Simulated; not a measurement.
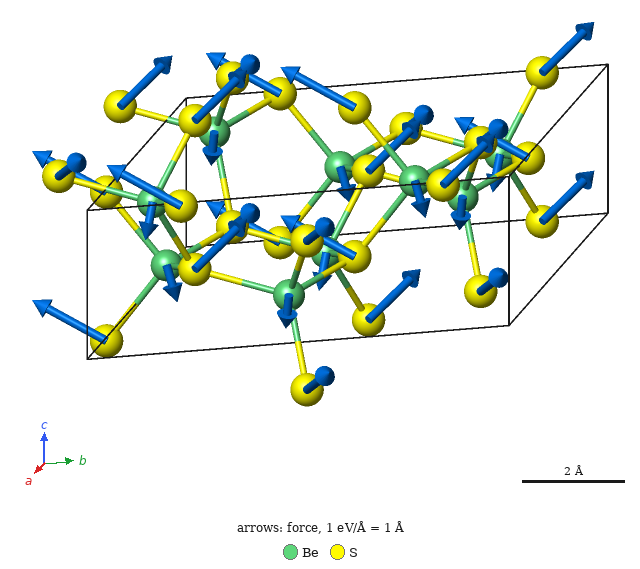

Starting geometry of solid BeS (a generated structure, set up in R3m) (coarse preliminary run) with the computed forces as blue arrows. A ball-and-stick model of the conventional cell (3 times the calculation's cell), seen slightly off an axis. Lengths and directions refer to the drawn axes.

Level of theory: DFT PBE, scalar-relativistic, plane waves, PAW. Set-up: plane-wave cutoff 420 eV; k-point mesh 6 × 6 × 6; occupations gaussian; smearing width 0.1 eV; no spin polarisation; cell and atoms relaxed; force threshold 0.04 eV/Å; at most 70 steps.

### Is this structure relaxed? If not, where do the atoms go?

It isn't relaxed: the largest force vector, on S atoms, is 1.68 eV/Å. The final displacements have little in common with the starting forces (cosine between the two patterns 0.29). The largest moves relative to the cell, 0.082 Å, are those of S atoms. By element the largest moves are S 0.082 Å, Be 0.065 Å. The drawn cell changes as follows: a = b 8.664 → 9.575 Å (+10.5 %), c 3.028 → 3.355 Å (+10.8 %); the volume changes by +35.3 %. Among the contacts that change: S–S 2.894 → 3.249 Å, Be–S 2.015 → 2.291 Å, Be–S 1.939 → 2.125 Å, Be–S 1.865 → 2.029 Å. Among the angles between lasting bonds that change: Be–S–Be 115.7° → 122.6°, S–Be–S 115.7° → 110.7°, S–Be–S 99.0° → 102.9°. The space group stays R3m (No. 160). The energy falls by 453 meV per atom in 5 accepted moves (6 points after the start). The largest force component goes from 1.5 to 0.014 eV/Å. Pressure: 46.36 GPa at the start and 0.10 GPa at the end. The SCF was repeated once at an unchanged geometry on a basis and grid sized afresh for the cell, which shifted the energy by 1.7 meV per atom at most.

The PBE cell relaxation behind this (6 atoms in its input) needed 20 s (wall time) on one thread of Intel Xeon Platinum 8488C (Sapphire Rapids), with a peak memory of 0.42 GiB. Launch command: `dft run input.yaml --threads 1 --pin off --max-ram 2560MiB --backend cpu --events-out ev --progress --plain --runs-dir out`. The host was shared with other jobs. The program was a development build.
